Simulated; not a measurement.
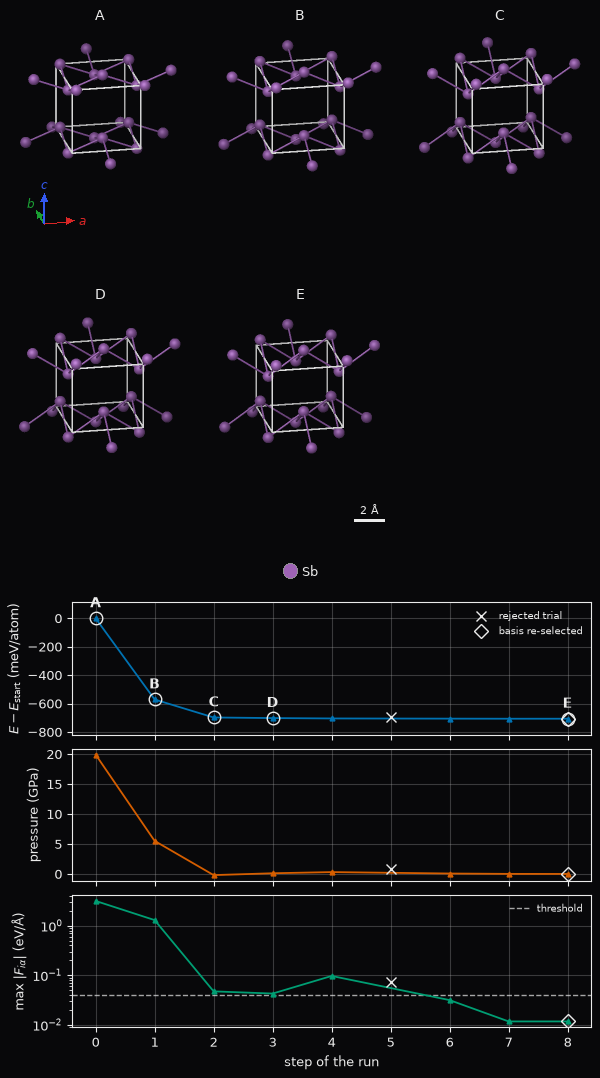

Frames of a relaxation of crystalline Sb (a generated structure, set up in Cmme) (coarse preliminary run), marked on the history of the run. The picture is a ball-and-stick view of the conventional cell (2 times the calculation's cell), seen from a free direction. Lengths and directions refer to the drawn axes.

Method: DFT PBE, scalar-relativistic, plane waves, PAW.

The input:
```yaml
crystal:
  lattice:
    - [2.39159023, -2.74039822, 0.0]
    - [2.39159023, 2.74039822, 0.0]
    - [0.0, 0.0, 4.5594594]
  atoms:
    - { symbol: Sb, position: [0.75, 0.25, 0.89798571] }
    - { symbol: Sb, position: [0.25, 0.75, 0.10201429] }
basis:
  ecutwfc: 420
kpoints:
  mp_grid: { grid: [6, 6, 4] }
hamiltonian:
  xc: pbe
scf:
  occupations: { method: gaussian, width: 0.1 }
  lower_state_search: "off"
output:
  forces: true
  stress: true
  eigenvalues: true
relax:
  adjacent_minimum: "off"
  f_tol: 0.04
  max_steps: 70
  cell: { stress_tol: 0.4 }
```

Run as
```bash
dft run input.yaml --threads 1 --pin off --max-ram 2560MiB --backend cpu --events-out ev --progress --plain --runs-dir out
```

### What happens along the run?

The largest moves relative to the cell, 0.40 Å, are those of Sb1 and Sb2. Sb1 goes along −c. The drawn cell changes as follows: a 4.783 → 4.943 Å (+3.3 %), b 5.481 → 5.401 Å (−1.5 %), c 4.559 → 4.435 Å (−2.7 %); the volume changes by −1.0 %. Near-neighbour distances that change, for instance: Sb1–Sb2 2.566 → 3.005 Å, Sb1–Sb2 (another image) 2.894 → 3.196 Å. Among the angles between lasting bonds that change: Sb2–Sb1–Sb2 142.5° → 115.3°, Sb2–Sb1–Sb2 137.5° → 110.6°, Sb2–Sb1–Sb2 83.3° → 72.3°. The space group stays Cmme (No. 67). After 6 accepted moves (8 points after the start) the energy has fallen by 706 meV per atom. The largest force component goes from 3.2 to 0.012 eV/Å. Pressure: 19.93 GPa at the start and 0.02 GPa at the end. The line search rejected the trial step at point 5 of the run, counted from 0. The SCF was repeated once at an unchanged geometry on a basis and grid sized afresh for the cell, which shifted the energy by 0.1 meV per atom at most. Energy changes below include the shifts from bases selected anew. From step 0 to 1: Sb atoms move most (0.15 Å), volume +7.0 %, energy −571 meV per atom. From step 1 to 2: Sb atoms move most (0.20 Å), volume −1.7 %, energy −126 meV per atom. From step 2 to 3: Sb atoms move most (0.02 Å), volume −2.1 %, energy −4.2 meV per atom. From step 3 to 8: Sb atoms move most (0.05 Å), volume −3.7 %, energy −4.5 meV per atom.

```csv
step,"E − E(0), meV/atom","largest force component, eV/Å","pressure, GPa","volume, Å³/atom",note
0,0.00,3.1714,19.93,29.882,
1,-570.79,1.3020,5.53,31.970,
2,-697.22,0.0475,-0.17,31.412,
3,-701.47,0.0428,0.13,30.740,
4,-704.10,0.0971,0.33,30.089,
5,-697.15,0.0727,0.92,28.515,rejected
6,-705.45,0.0316,0.09,29.807,
7,-706.03,0.0117,0.03,29.595,
8,-705.95,0.0117,0.02,29.595,"same geometry, new basis"
```

The PBE cell relaxation behind this (2 atoms in its input) needed 22 s (wall time) on one thread of Arm Neoverse V2, with a peak memory of 0.33 GiB. The host was shared with other jobs. The program was a development build.
